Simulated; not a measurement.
**GaN: a changed input and its effect**

System: GaN (Pm-3m, 2 atoms in the cell).
Method of the first run: DFT, PBE, all-electron LAPW, scalar-relativistic, no spin polarisation.

Its volume is 0.72 times that of the source entry. Text and figures count atoms from 1; the logs count them from 0 in places.

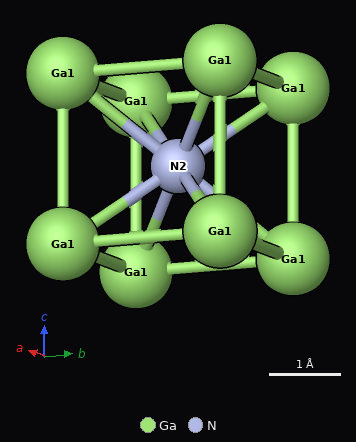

**Figure 1.** The input geometry (ball-and-stick view of the cell of the calculation, seen at an oblique angle; atoms are numbered from 1 in the order of the input).

**Input file, the first run**
```yaml
crystal:
  lattice:
    - [2.4586801795, 0.0, 0.0]
    - [0.0, 2.4586801795, 0.0]
    - [0.0, 0.0, 2.4586801795]
  atoms:
    - { symbol: Ga, position: [0.0, 0.0, 0.0] }
    - { symbol: "N", position: [0.5, 0.5, 0.5] }
kpoints:
  mp_grid: { grid: [14, 14, 14] }
scf:
  occupations: { method: fermi_dirac, width: 0.08 }
hamiltonian:
  xc: pbe
  pseudopotentials: { kind: all_electron, lapw: { basis_error: 0.001 } }
output:
  forces: true
  stress: true
  eigenvalues: true
  populations: true
```

Launched with:
```bash
dft run input.yaml --threads 1 --pin off --max-ram 2048MiB --backend cpu --events-out ev --progress --plain --runs-dir out
```

Hardware: 1 thread of Arm Neoverse V1, 24 GiB of memory available, shared host.

**Output, shortened to warnings, some set-up lines, iterations and results (the first run)**
```
Basis set: ecut = 349.28145850832107 eV, 251 PW (Γ), exchange–correlation at level 2
Symmetry: 48 space group operations
k-points: 120 of 2744
Initial density: superposition of atomic densities (chi_scale 0.1, normalization cell, long waves kept (reshape's long-wave potential 0.00 eV rms))
[...]
SCF iter   1: F=—  HF=-54388.533306 eV  |F-HF|=—  |Δ(HF+E_count)|=         —  Δρ=1.65e-1  dr2=4.46e0  ethr=1.60e-2  ⟨swp⟩=2.0  Hψ=14575  notcnv=0
SCF iter   2: F=—  HF=-54387.062864 eV  |F-HF|=—  |Δ(HF+E_count)|=    1.47e0  Δρ=7.87e-2  dr2=9.49e-1  ethr=1.59e-2  ⟨swp⟩=2.9  Hψ=6765  notcnv=0
SCF iter   3: F=—  HF=-54386.281942 eV  |F-HF|=—  |Δ(HF+E_count)|=   7.81e-1  Δρ=1.63e-2  dr2=3.96e-2  ethr=1.41e-4  ⟨swp⟩=2.0  Hψ=11234  notcnv=0
SCF iter   4: F=—  HF=-54386.270804 eV  |F-HF|=—  |Δ(HF+E_count)|=         —  Δρ=2.73e-3  dr2=4.35e-4  ethr=1.41e-4  ⟨swp⟩=2.0  Hψ=6203  notcnv=0
SCF iter   5: F=—  HF=-54386.270086 eV  |F-HF|=—  |Δ(HF+E_count)|=   7.18e-4  Δρ=8.68e-4  dr2=1.10e-4  ethr=1.55e-6  ⟨swp⟩=3.0  Hψ=6403  notcnv=0
SCF iter   6: F=—  HF=-54386.270053 eV  |F-HF|=—  |Δ(HF+E_count)|=   3.34e-5  Δρ=5.32e-4  dr2=4.14e-5  ethr=3.94e-7  ⟨swp⟩=2.0  Hψ=6140  notcnv=0
SCF iter   7: F=—  HF=-54386.270046 eV  |F-HF|=—  |Δ(HF+E_count)|=   6.67e-6  Δρ=1.47e-4  dr2=3.11e-6  ethr=1.48e-7  ⟨swp⟩=2.0  Hψ=6140  notcnv=0
SCF iter   8: F=-54386.270045 eV  HF=-54386.270045 eV  |F-HF|=5.89e-8  |Δ(HF+E_count)|=   4.52e-7  Δρ=2.60e-5  dr2=9.93e-8  ethr=1.11e-8  ⟨swp⟩=2.0  Hψ=6140  notcnv=0
SCF 1 converged in 8 iterations: F = -54386.270045 eV  dr2 = 9.93e-8
SCF converged after 8 iterations
Free energy (F): -54386.270045 eV
Harris-Foulkes:  -54386.270045 eV  (|F-HF|=5.89e-8)
Internal energy: -54386.252181 eV  (E = F + TS)
E sigma→0 (E₀):  -54386.261113 eV
Entropy (-TS):   -0.017864 eV (-8.932 meV/atom)
Fermi energy:    21.940922 eV
--- Per-component energies (eV) ---
  E_band       = -1219.734759
  E_kinetic    = 55450.248038
  E_xc         = -2253.462201
  E_electrostatic = -107583.038018  (all electrons and nuclei)
  E_smearing   = -0.017864  (= −TS)
  E_closure    = 0.000000  (closes the sum)
  E_atoms      = -54378.687074  (free atoms, spherical and without spin; not in F)
  Σ components = -54386.270045   (vs F -54386.270045, Δ=0.00e0)
  Basis errors (estimates in eV, not in F): energy 2.9e-4 per atom: plane waves 2.6e-4 (1.3e-4 summed), levels above the bands 3.9e-77, relativity 2.2e-8, radial functions 3.6e-5, core shells 9.7e-12; eigenvalues (radial functions only) 2.5e-5; not estimated: angular momenta, meshes, grids; target …
--- Forces (eV/Å), atoms counted from 1 ---
  atom   1  Ga    -0.00000000     0.00000000     0.00000000
  atom   2  N      0.00000000    -0.00000000    -0.00000000
  max |Σ_I F_I| component: 5.01e-31 eV/Å
--- Stress (GPa, compression-positive) ---
      103.129370      -0.000000       0.000000
       -0.000000     103.129370       0.000000
        0.000000       0.000000     103.129370
  P = ⅓ Tr σ = 103.1294 GPa (1031.294 kbar)
--- Löwdin populations: 2 sites ---
  site symbol       q [e]
     0     Ga     30.1905
     1      N      7.7458
  spilling = 0.001675 (of n_electrons = 38.000000)
```

The input of the second run differs as follows (lines with − go, lines with + come):
```diff
-  pseudopotentials: { kind: all_electron, lapw: { basis_error: 0.001 } }
+  pseudopotentials: { kind: nc }
-  populations: true
```

How does the second run compare with the first run?

The total energies belong to different models, so their difference says nothing on which is more stable or more accurate. The pressure goes from 103.13 to 103.82 GPa. The SCF takes 6 iterations against 8. The plane waves at Γ go from 251 to 1419. On the same kind of shared host the second run took about 0.34 times as long.

**Output, shortened to warnings, some set-up lines, iterations and results (the second run)**
```
Basis set: ecut = 1240 eV, 1419 PW (Γ), exchange–correlation on 60×60×60 points (8 copies of the dense FFT grid, shifted against one another)
Symmetry: 48 space group operations
k-points: 120 of 2744
Initial density: superposition of atomic densities (chi_scale 0.1, normalization cell, long waves kept (reshape's long-wave potential 0.00 eV rms))
[...]
SCF iter   1: F=—  HF=-2372.271062 eV  |F-HF|=—  |Δ(HF+E_count)|=         —  Δρ=1.20e-1  dr2=2.08e0  ethr=3.10e-3  ⟨swp⟩=5.3  Hψ=9163  notcnv=0
SCF iter   2: F=—  HF=-2371.776926 eV  |F-HF|=—  |Δ(HF+E_count)|=   4.94e-1  Δρ=3.63e-2  dr2=1.45e-1  ethr=3.10e-3  ⟨swp⟩=2.1  Hψ=3239  notcnv=0
SCF iter   3: F=—  HF=-2371.749797 eV  |F-HF|=—  |Δ(HF+E_count)|=   2.71e-2  Δρ=1.13e-2  dr2=7.14e-3  ethr=8.06e-4  ⟨swp⟩=2.1  Hψ=2117  notcnv=0
SCF iter   4: F=—  HF=-2371.749574 eV  |F-HF|=—  |Δ(HF+E_count)|=   2.23e-4  Δρ=5.70e-4  dr2=1.25e-5  ethr=3.97e-5  ⟨swp⟩=1.4  Hψ=1805  notcnv=0
SCF iter   5: F=—  HF=-2371.749596 eV  |F-HF|=—  |Δ(HF+E_count)|=   2.22e-5  Δρ=1.43e-4  dr2=1.60e-6  ethr=6.96e-8  ⟨swp⟩=2.2  Hψ=2699  notcnv=0
SCF iter   6: F=-2371.749595 eV  HF=-2371.749595 eV  |F-HF|=4.24e-8  |Δ(HF+E_count)|=   5.49e-7  Δρ=2.45e-5  dr2=6.04e-8  ethr=5.56e-10  ⟨swp⟩=5.7  Hψ=9434  notcnv=0
SCF 1 converged in 6 iterations: F = -2371.749595 eV  dr2 = 6.04e-8
SCF converged after 6 iterations
Free energy (F): -2371.749595 eV
Harris-Foulkes:  -2371.749595 eV  (|F-HF|=4.24e-8)
Internal energy: -2371.731688 eV  (E = F + TS)
E sigma→0 (E₀):  -2371.740642 eV
Entropy (-TS):   -0.017908 eV (-8.954 meV/atom)
Fermi energy:    20.703087 eV
--- Per-component energies (eV) ---
  E_band       = 150.371192
  E_kinetic    = 1931.346369
  E_local      = -1271.402467  (includes V_loc(G=0)·N_el)
  E_nonlocal   = -843.766780
  E_hartree    = 401.919061
  E_xc         = -672.688271
  E_vxc        = -469.641274  (∫ρ·V_xc dr)
  E_ewald      = -1917.139600
  E_smearing   = -0.017908  (= −TS)
  E_closure    = 0.000000  (closes the sum)
  Σ components = -2371.749595   (vs F -2371.749595, Δ=0.00e0)
--- Forces (eV/Å), atoms counted from 1 ---
  atom   1  Ga    -0.00000000    -0.00000000    -0.00000000
  atom   2  N      0.00000000    -0.00000000    -0.00000000
  max |Σ_I F_I| component: 1.05e-29 eV/Å
--- Stress (GPa, compression-positive) ---
      103.820063       0.000000       0.000000
       -0.000000     103.820063       0.000000
        0.000000       0.000000     103.820063
  P = ⅓ Tr σ = 103.8201 GPa (1038.201 kbar)
```

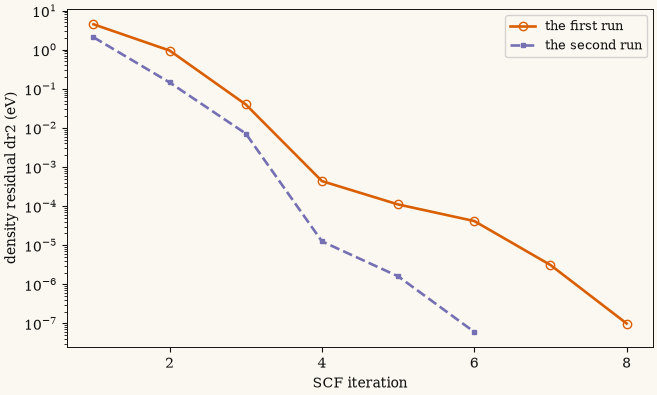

**Figure 2.** Convergence of the two runs: density residual dr2 against the SCF iteration. The first run takes 8 iterations in all, and the second run takes 6.

**The two runs side by side**

```csv
quantity,the first run,the second run
outcome,converged,converged
free energy per atom (eV),−27193.1350,−1185.8748
"energy per atom, smearing taken to zero (eV)",−27193.1306,−1185.8703
pressure (GPa),103.13,103.82
largest force (eV/Å),0.000,0.000
SCF iterations,8,6
irreducible k-points,120,120
plane waves at Γ,251,1419
wall time (shared host),17 s,5.6 s
```

For the first run: The cell is under a pressure of 103 GPa at this level, so it is not at its volume of zero pressure. For the second run: The cell is under a pressure of 104 GPa at this level, so it is not at its volume of zero pressure.
